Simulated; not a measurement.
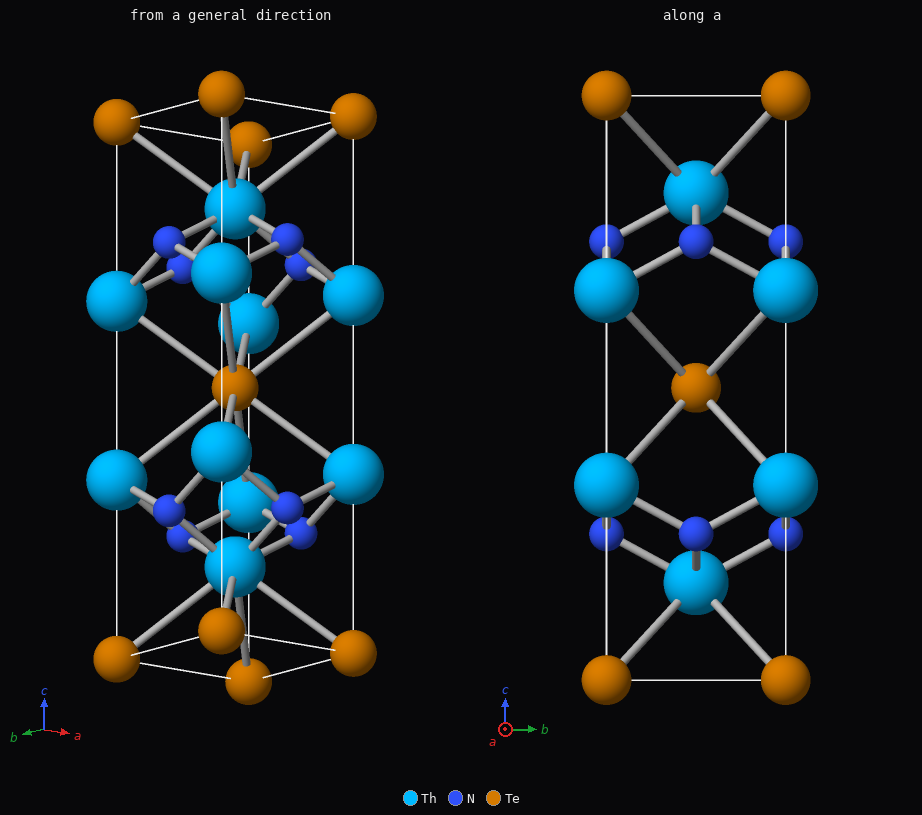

A ball-and-stick rendering, viewed from a general direction and along the a axis. One conventional unit cell is framed, with atoms on its boundary repeated.

> Which compound is drawn?

Th$_{2}$TeN$_{2}$. The cell holds 4 Th, 2 Te, 4 N, counting shared atoms by their share.

> State the lattice type.

Body-centred tetragonal.

> Name the space group.

I4/mmm (No. 139), with Th on 4e, N on 4d and Te on 2a.

> Which structure type is it?

ThCr₂Si₂ type.

The initial geometry was a structure type known for this compound. It was relaxed with the program, DFT PBE, scalar-relativistic, plane waves, PAW under a constraint or pressure on the cell, so some stress remains.

The PBE fixed-volume relaxation behind this (5 atoms in its input) took 9.9 s (wall time) on 8 threads (processor not recorded). The program was a development build.
